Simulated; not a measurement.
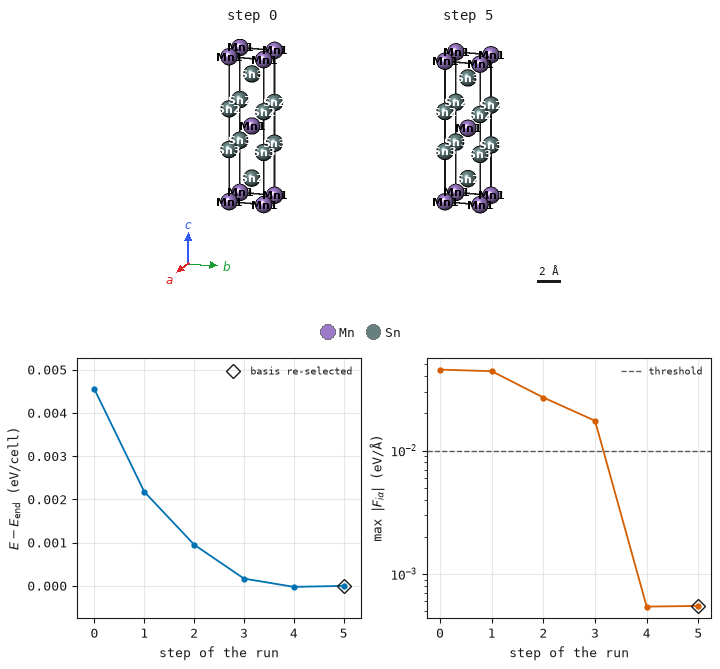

First and last geometry of a relaxation of a crystal of MnSn2 (built on the MoSi2 (C11b)_139 type), with the history of the run. The picture is a spheres-only view of the conventional cell (2 times the calculation's cell), seen slightly off an axis. Lengths and directions refer to the drawn axes.

Case: MoSi2 (C11b) type (I4/mmm, No. 139).

Level of theory: DFT PBE, scalar-relativistic, plane waves, PAW. Settings: plane-wave cutoff 420 eV; k-point mesh 20 × 20 × 20; occupations gaussian; smearing width 0.1 eV; collinear spin; cell and atoms relaxed; force threshold 0.01 eV/Å; at most 80 steps.

**What do the curves and the structures tell?**

It converged. The largest moves relative to the cell, 0.015 Å, are those of Sn2 and Sn3. Sn2 goes along +c. Mn stays in place. The drawn cell changes as follows: a = b 3.192 → 3.234 Å (+1.3 %), c 13.243 → 12.842 Å (−3.0 %); the volume changes by −0.5 %. Some distances before and after: Mn1–Mn1 3.192 → 3.234 Å, Sn2–Sn2 3.192 → 3.234 Å. The space group stays I4/mmm (No. 139). The energy falls by 4.5 meV per cell of the calculation in 4 accepted moves (5 points after the start). Largest force component: 0.045 eV/Å at the start, 0.00055 eV/Å at the end. The pressure goes from 0.11 to −0.01 GPa. The SCF was repeated once at an unchanged geometry on a basis and grid sized afresh for the cell, which shifted the energy by less than 0.05 meV per cell of the calculation at most.

```csv
step,"E − E(0), meV/atom","largest force component, eV/Å","pressure, GPa","volume, Å³/atom",note
0,0.00,0.0452,0.11,22.494,
1,-0.79,0.0439,0.05,22.380,
2,-1.20,0.0269,-0.12,22.460,
3,-1.46,0.0174,0.26,22.277,
4,-1.52,0.0005,-0.01,22.388,
5,-1.52,0.0006,-0.01,22.388,"same geometry, new basis"
```

Run time: the PBE cell relaxation behind this (3 atoms in its input) took 14 min (wall time) on one thread of Intel Xeon Platinum 8259CL (Skylake/Cascade Lake), with a peak memory of 1.9 GiB. The command was `dft run input.yaml --threads 1 --pin off --max-ram 2560MiB --backend cpu --events-out ev --progress --plain --runs-dir out`. The host was shared, so the time is rough. The program was a development build.
